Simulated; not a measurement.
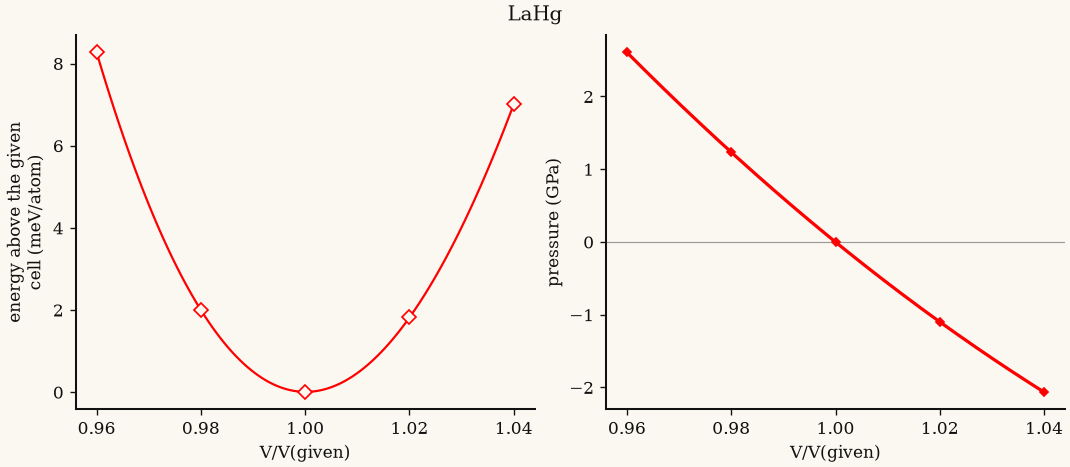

The figure shows the energy above the given cell and pressure against V/V(given) for LaHg, space group Fd-3m (No. 227) (cell built by us, not taken from a database).

Cell as given: a = 5.270 Å, b = 5.270 Å, c = 5.270 Å, α = 60.00°, β = 60.00°, γ = 60.00°; 4 atoms.

Method: plane-wave density functional theory, PAW datasets, Gaussian smearing 0.05 eV: equation of state, the given cell scaled in volume with shape and atoms relaxed at each volume (as far as symmetry leaves them free); third-order Birch-Murnaghan fit. Level: PBEsol, no spin polarisation.

- PAW set: soft_2
- wave cutoff: 420 eV
- k mesh: 8×8×8

V(given) is 25.88 Å³/atom.

Question: Give the fitted equation-of-state parameters.

Answer: A third-order Birch–Murnaghan fit gives V0 = 25.88 Å³/atom, B0 = 58.8 GPa and B′ = 4.9.

Question: How does the pressure vary with V/V(given)?

Answer: It falls from 2.606 GPa at V/V(given) 0.96 to −2.065 GPa at 1.04, and changes sign near 1.00.

The computed values:

```
V/V(given)  energy above the given cell (meV/atom)  pressure (GPa)
      0.96                                    8.27           2.606
      0.98                                    2.00           1.234
      1.00                                    0.00          -0.001
      1.02                                    1.82          -1.099
      1.04                                    7.01          -2.065
```

Cost: 5 of the runs behind this (PBEsol single point; inputs of 4 atoms) took 3.8 to 18 s of wall time each (median 4 s), on 4 threads of Arm Neoverse N1. Launch command: `dft run input.yaml --threads 4 --pin off --max-ram 4096MiB --backend cpu --events-out ev --progress --plain --runs-dir out`. The hosts were shared, and the program was a development build.
